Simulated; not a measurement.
# What a change does: geometry relaxation on MgZn2

System: MgZn2 (Fd-3m, 6 atoms in the cell).
Method of the first run: DFT, LDA, PAW with the program's default frozen-core files, scalar-relativistic, no spin polarisation.

The structure was built on a prototype by a generator; it need not be a known phase. Text and figures count atoms from 1; the logs count them from 0 in places.

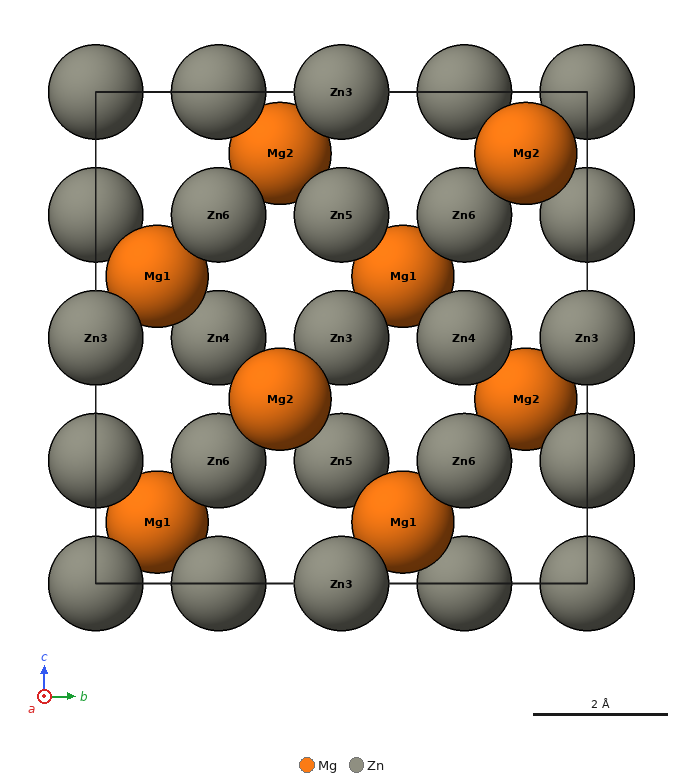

Figure 1. The starting structure (spheres-only view of the cell 4 times as large as that of the calculation, set on its symmetry axes, along the a axis; atoms are numbered from 1 in the order of the input). An atom can appear more than once, as a periodic image.

**The input, the first run**
```yaml
crystal:
  lattice:
    - [0.0, 3.6721285358, 3.6721285358]
    - [3.6721285358, 0.0, 3.6721285358]
    - [3.6721285358, 3.6721285358, 0.0]
  atoms:
    - { symbol: Mg, position: [0.125, 0.125, 0.125] }
    - { symbol: Mg, position: [-0.125, -0.125, -0.125] }
    - { symbol: Zn, position: [0.5, 0.5, 0.5] }
    - { symbol: Zn, position: [0.5, 0.5, 0.0] }
    - { symbol: Zn, position: [0.5, 0.0, 0.5] }
    - { symbol: Zn, position: [0.0, 0.5, 0.5] }
kpoints:
  mp_grid: { grid: [8, 8, 8] }
scf:
  occupations: { method: fermi_dirac, width: 0.05 }
hamiltonian:
  xc: lda
  pseudopotentials: { kind: paw }
output:
  forces: true
  stress: true
relax:
  f_tol: 0.005
  max_steps: 50
  cell: {}
```

Command:
```bash
dft run input.yaml --threads 2 --pin off --max-ram 5120MiB --backend cpu --events-out ev --progress --plain --runs-dir out
```

Hardware: 2 threads of Intel Xeon (Sapphire Rapids), 32 GiB of memory available, shared host.

**Output, shortened to warnings, some set-up lines, iterations and results (the first run)**
```
Basis set: ecut = 420 eV, 1917 PW (Γ)
Symmetry: 48 space group operations
k-points: 29 of 512
Initial density: superposition of atomic densities (neutral atoms: chi_scale 0, normalization atom), corrected by the library's trained network
[...]
SCF iter   1: F=—  HF=-16789.013823 eV  |F-HF|=—  |Δ(HF+E_count)|=         —  Δρ=6.19e-3  dr2=4.41e-2  ethr=1.77e-3  ⟨swp⟩=9.0  Hψ=5446  notcnv=0  defer=3
SCF iter   2: F=—  HF=-16788.997142 eV  |F-HF|=—  |Δ(HF+E_count)|=   1.67e-2  Δρ=2.76e-3  dr2=1.53e-2  ethr=6.49e-5  ⟨swp⟩=2.0  Hψ=2573  notcnv=0  defer=36
SCF iter   3: F=—  HF=-16788.992671 eV  |F-HF|=—  |Δ(HF+E_count)|=   4.47e-3  Δρ=1.46e-3  dr2=1.34e-3  ethr=2.25e-5  ⟨swp⟩=2.8  Hψ=2153  notcnv=0  defer=36
SCF iter   4: F=—  HF=-16788.992201 eV  |F-HF|=—  |Δ(HF+E_count)|=   4.70e-4  Δρ=5.62e-4  dr2=3.87e-4  ethr=1.97e-6  ⟨swp⟩=2.0  Hψ=1909  notcnv=0  defer=36
SCF iter   5: F=—  HF=-16788.992019 eV  |F-HF|=—  |Δ(HF+E_count)|=   1.82e-4  Δρ=5.64e-5  dr2=3.98e-6  ethr=5.70e-7  ⟨swp⟩=2.0  Hψ=1898  notcnv=0  defer=36
[... 31 lines ...]
SCF iter   5: F=—  HF=-16789.139217 eV  |F-HF|=—  |Δ(HF+E_count)|=   3.97e-8  Δρ=9.05e-7  dr2=4.08e-10  ethr=1.57e-11  ⟨swp⟩=2.0  Hψ=1946  notcnv=0
SCF iter   6: F=—  HF=-16789.139217 eV  |F-HF|=—  |Δ(HF+E_count)|=  2.36e-10  Δρ=2.82e-7  dr2=8.28e-11  ethr=1.00e-12  ⟨swp⟩=4.9  Hψ=4537  notcnv=0
SCF iter   7: F=-16789.139217 eV  HF=-16789.139217 eV  |F-HF|=7.28e-12  |Δ(HF+E_count)|=  1.09e-11  Δρ=6.96e-8  dr2=9.22e-12  ethr=1.00e-12  ⟨swp⟩=4.0  Hψ=3867  notcnv=0
SCF 5 converged in 7 iterations: F = -16789.139217 eV  dr2 = 9.22e-12
relax step   5: F+E_penalty+E_count = -16789.13921660 eV  Δ(F+E_penalty+E_count) = +1.454e-3 eV  max|allowed force component| = 1.648e-17 eV/Å  Δτ_max = 0.0000 Å  P = -0.005 …
basis re-selected at this cell: Δ(F+E_penalty+E_count) = +1.454e-3 eV, ΔP = +0.004 GPa vs the last step (what re-selecting the basis moved, of the pressure what is left beyond the Pulay correction that the steps carried, after the strain that the cell walked since its last selection, with what the …
SCF converged after 7 iterations
Free energy (F): -16789.139217 eV
Harris-Foulkes:  -16789.139217 eV  (|F-HF|=7.28e-12)
Internal energy: -16789.133741 eV  (E = F + TS)
E sigma→0 (E₀):  -16789.136479 eV
Entropy (-TS):   -0.005475 eV (-0.913 meV/atom)
Fermi energy:    10.425533 eV
--- Per-component energies (eV) ---
  E_band       = -475.071787
  E_kinetic    = 684.410013
  E_local      = -9296.925175  (includes V_loc(G=0)·N_el)
  E_nonlocal   = 2638.209967
  E_hartree    = 3706.707059
  E_xc         = -607.349696
  E_vxc        = -298.417357  (∫ρ·V_xc dr)
  E_paw        = -7547.455321  (= ΣΔE_a)
  E_vpaw       = -1615.762024  (= ΣTr[D̂ρ^β])
  E_aug_tail   = -0.001464  (compensation charges beyond the density's cutoff)
  E_ewald      = -6373.258648
  E_core_change = 6.529524  (= ΣΔE_core)
  E_smearing   = -0.005475  (= −TS)
  E_closure    = 0.000000  (closes the sum)
  Σ components = -16789.139217   (vs F -16789.139217, Δ=0.00e0)
--- Forces (eV/Å), atoms counted from 1 ---
  atom   1  Mg    -0.00000000     0.00000000     0.00000000
  atom   2  Mg    -0.00000000    -0.00000000    -0.00000000
  atom   3  Zn     0.00000000    -0.00000000    -0.00000000
  atom   4  Zn     0.00000000    -0.00000000     0.00000000
  atom   5  Zn     0.00000000    -0.00000000     0.00000000
  atom   6  Zn     0.00000000     0.00000000    -0.00000000
  max |Σ_I F_I| component: 8.10e-18 eV/Å
--- Stress (GPa, compression-positive) ---
       -0.005034      -0.000000      -0.000000
       -0.000000      -0.005034       0.000000
       -0.000000       0.000000      -0.005034
  P = ⅓ Tr σ = -0.0050 GPa (-0.050 kbar)
--- Relaxed structure (4 steps of the walk, 4 accepted, 1 SCFs on fresh bases) ---
  F+E_penalty+E_count = -16789.13921660 eV   max|allowed force component| = 1.648e-17 eV/Å   (the final SCF, on the basis selected at the relaxed cell)
  cell:  # Å, volume = 91.2394 Å³
    - [1.4012273090462876e-34, 3.5731464350616275, 3.5731464350616275]
    - [3.5731464350616275, 3.6941447238493047e-34, 3.5731464350616275]
[...]
```

The input of the second run differs as follows (lines with − go, lines with + come):
```diff
-  mp_grid: { grid: [8, 8, 8] }
+  mp_grid: { grid: [3, 3, 3] }
-  occupations: { method: fermi_dirac, width: 0.05 }
+  occupations: { method: fermi_dirac, width: 0.005 }
+  write_density: true
+  write_potential: true
+  elf: true
+  volumetric_format: npy
```

Predict how the results change.

The energy of the second run (smearing taken to zero) is 79.9 meV per atom lower, the joint effect of these numerical settings. The volume per atom goes from 15.21 to 15.28 Å³. The SCF takes 30 iterations over all geometry steps against 31. The irreducible k-points go from 29 to 4. On the same kind of shared host the second run took about 0.23 times as long.

**Output, shortened to warnings, some set-up lines, iterations and results (the second run)**
```
Basis set: ecut = 420 eV, 1917 PW (Γ)
Symmetry: 48 space group operations
k-points: 4 of 27
Initial density: superposition of atomic densities (neutral atoms: chi_scale 0, normalization atom), corrected by the library's trained network
[...]
SCF iter   1: F=—  HF=-16789.515784 eV  |F-HF|=—  |Δ(HF+E_count)|=         —  Δρ=7.18e-3  dr2=6.62e-2  ethr=1.77e-3  ⟨swp⟩=8.8  Hψ=765  notcnv=0
SCF iter   2: F=—  HF=-16789.493048 eV  |F-HF|=—  |Δ(HF+E_count)|=   2.27e-2  Δρ=3.67e-3  dr2=2.31e-2  ethr=9.74e-5  ⟨swp⟩=2.0  Hψ=312  notcnv=0  defer=6
SCF iter   3: F=—  HF=-16789.485190 eV  |F-HF|=—  |Δ(HF+E_count)|=   7.86e-3  Δρ=8.60e-4  dr2=1.17e-3  ethr=3.39e-5  ⟨swp⟩=2.2  Hψ=217  notcnv=0  defer=6
SCF iter   4: F=—  HF=-16789.484892 eV  |F-HF|=—  |Δ(HF+E_count)|=   2.98e-4  Δρ=1.89e-4  dr2=1.58e-5  ethr=1.72e-6  ⟨swp⟩=2.8  Hψ=293  notcnv=0  defer=6
SCF iter   5: F=—  HF=-16789.484876 eV  |F-HF|=—  |Δ(HF+E_count)|=   1.65e-5  Δρ=1.84e-4  dr2=2.19e-5  ethr=2.32e-8  ⟨swp⟩=2.0  Hψ=284  notcnv=0  defer=6
[... 30 lines ...]
SCF iter   4: F=—  HF=-16789.617001 eV  |F-HF|=—  |Δ(HF+E_count)|=   3.53e-7  Δρ=3.48e-6  dr2=2.90e-9  ethr=6.68e-11  ⟨swp⟩=2.0  Hψ=271  notcnv=0
SCF iter   5: F=—  HF=-16789.617001 eV  |F-HF|=—  |Δ(HF+E_count)|=   2.67e-8  Δρ=7.69e-7  dr2=1.04e-10  ethr=4.27e-12  ⟨swp⟩=2.2  Hψ=272  notcnv=0
SCF iter   6: F=-16789.617001 eV  HF=-16789.617001 eV  |F-HF|=1.09e-11  |Δ(HF+E_count)|=  2.22e-10  Δρ=2.05e-7  dr2=8.50e-12  ethr=1.00e-12  ⟨swp⟩=6.2  Hψ=826  notcnv=0
SCF 5 converged in 6 iterations: F = -16789.617001 eV  dr2 = 8.50e-12
relax step   5: F+E_penalty+E_count = -16789.61700076 eV  Δ(F+E_penalty+E_count) = +1.326e-3 eV  max|allowed force component| = 1.195e-17 eV/Å  Δτ_max = 0.0000 Å  P = +0.006 …
basis re-selected at this cell: Δ(F+E_penalty+E_count) = +1.326e-3 eV, ΔP = +0.003 GPa vs the last step (what re-selecting the basis moved, of the pressure what is left beyond the Pulay correction that the steps carried, after the strain that the cell walked since its last selection, with what the …
SCF converged after 6 iterations
Free energy (F): -16789.617001 eV
Harris-Foulkes:  -16789.617001 eV  (|F-HF|=1.09e-11)
Internal energy: -16789.614998 eV  (E = F + TS)
E sigma→0 (E₀):  -16789.616000 eV
Entropy (-TS):   -0.002002 eV (-0.334 meV/atom)
Fermi energy:    11.272637 eV
--- Per-component energies (eV) ---
  E_band       = -478.691740
  E_kinetic    = 684.101032
  E_local      = -9313.797634  (includes V_loc(G=0)·N_el)
  E_nonlocal   = 2637.477776
  E_hartree    = 3713.205596
  E_xc         = -607.554480
  E_vxc        = -298.587507  (∫ρ·V_xc dr)
  E_paw        = -7546.584025  (= ΣΔE_a)
  E_vpaw       = -1614.295034  (= ΣTr[D̂ρ^β])
  E_aug_tail   = -0.001478  (compensation charges beyond the density's cutoff)
  E_ewald      = -6362.991310
  E_core_change = 6.529524  (= ΣΔE_core)
  E_smearing   = -0.002002  (= −TS)
  E_closure    = 0.000000  (closes the sum)
  Σ components = -16789.617001   (vs F -16789.617001, Δ=0.00e0)
--- Forces (eV/Å), atoms counted from 1 ---
  atom   1  Mg     0.00000000     0.00000000     0.00000000
  atom   2  Mg    -0.00000000    -0.00000000    -0.00000000
  atom   3  Zn     0.00000000    -0.00000000     0.00000000
  atom   4  Zn     0.00000000    -0.00000000    -0.00000000
  atom   5  Zn     0.00000000    -0.00000000     0.00000000
  atom   6  Zn     0.00000000    -0.00000000     0.00000000
  max |Σ_I F_I| component: 3.47e-18 eV/Å
--- Stress (GPa, compression-positive) ---
        0.006223      -0.000000      -0.000000
       -0.000000       0.006223      -0.000000
       -0.000000      -0.000000       0.006223
  P = ⅓ Tr σ = 0.0062 GPa (0.062 kbar)
--- Relaxed structure (4 steps of the walk, 4 accepted, 1 SCFs on fresh bases) ---
  F+E_penalty+E_count = -16789.61700076 eV   max|allowed force component| = 1.195e-17 eV/Å   (the final SCF, on the basis selected at the relaxed cell)
  cell:  # Å, volume = 91.6818 Å³
    - [-3.184607520551181e-34, 3.578912072634047, 3.578912072634047]
    - [3.578912072634047, -1.3184275135125902e-33, 3.578912072634047]
[...]
```

**The two runs side by side**

```csv
quantity,the first run,the second run
outcome,converged,converged
free energy per atom (eV),−2798.1899,−2798.2695
"energy per atom, smearing taken to zero (eV)",−2798.1894,−2798.2693
pressure (GPa),−0.01,0.01
volume per atom (Å³),15.21,15.28
largest force (eV/Å),0.000,0.000
SCF iterations,31,30
irreducible k-points,29,4
wall time (shared host),14 s,3.3 s
```

For the second run: These settings are looser than, or depart from, a standard set-up, so the numbers are not reference values for this system.
